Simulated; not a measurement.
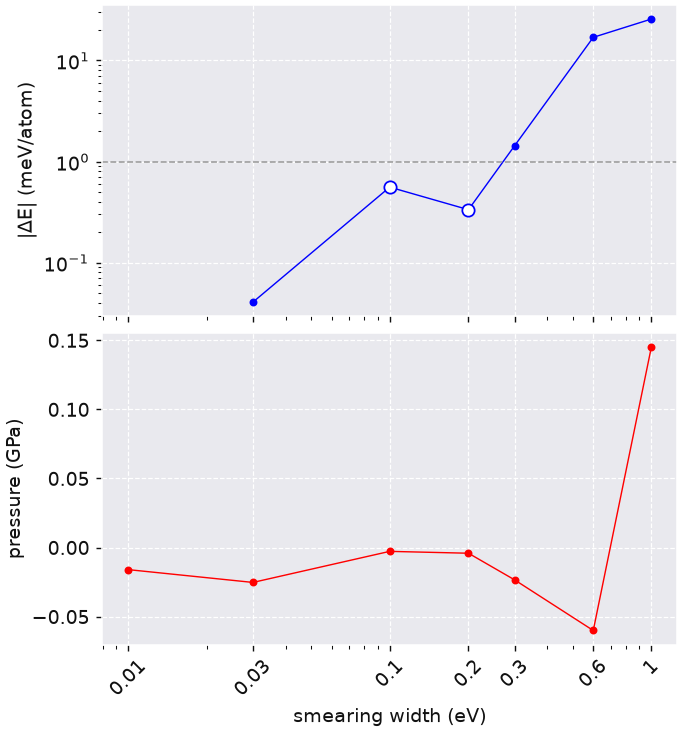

Scan of the smearing width.
The run: Ba (Im-3m, 1 atom in the cell), by DFT, r2SCAN, plane waves (500 eV) with PAW, scalar-relativistic; 9×9×9 k-mesh, Methfessel–Paxton smearing.
ΔE is the free energy less its value at the smallest setting, 0.01 eV.
Dashed lines or grey bands mark the tolerance: 1 meV/atom.
On logarithmic panels, open markers lie below the reference value and filled ones above.

Q: From which setting is the free energy converged to 1 meV/atom?

A: The free energy is within 1 meV/atom of the smallest setting's value from 0.2 eV down. It is off by 26 meV/atom at 1 eV, 17 meV/atom at 0.6 eV and 1.4 meV/atom at 0.3 eV.

Q: How does the pressure behave (tolerance 0.1 GPa)?

A: The pressure is within 0.1 GPa of the smallest setting's value from 0.6 eV down. It is 0.14 GPa at 1 eV and −0.02 GPa at 0.01 eV.

Timing: 7 timed runs behind this took 1.7 to 3.1 s of wall time each (median 2.4 s), on 2 threads of Intel Xeon Platinum 8375C (Ice Lake). The hosts were shared, and the program was a development build.
